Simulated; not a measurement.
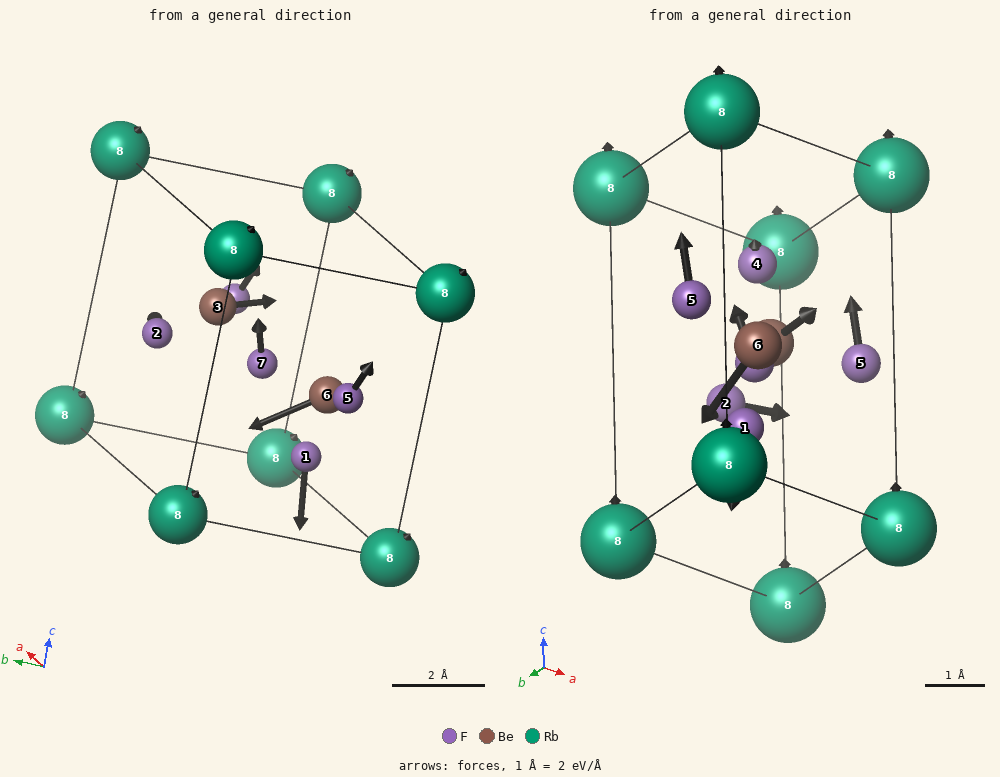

This spheres-only model is shown from two general directions. The simulation cell is drawn as a box. The arrows are the computed forces on the atoms.

System: RbBe2F5. Results below were computed with an electronic-structure code, DFT, PAW plane waves, revPBE; the settings were a 420 eV plane-wave basis, k-grid 4×4×3, Fermi-Dirac smearing of 0.1 eV, no spin polarisation.

Is this an equilibrium geometry?

Answer. No. The atoms still feel forces of up to about 3 eV/Å, far above a usual threshold of 0.01 to 0.03 eV/Å.

The structure is a known structure type with the cell strained and the atoms shaken on purpose; no relaxation was done. A calculation with the program used it as input.

The run behind this (8 atoms in its input) took 13 s of wall time on 2 threads (processor not recorded). The program was a development build.
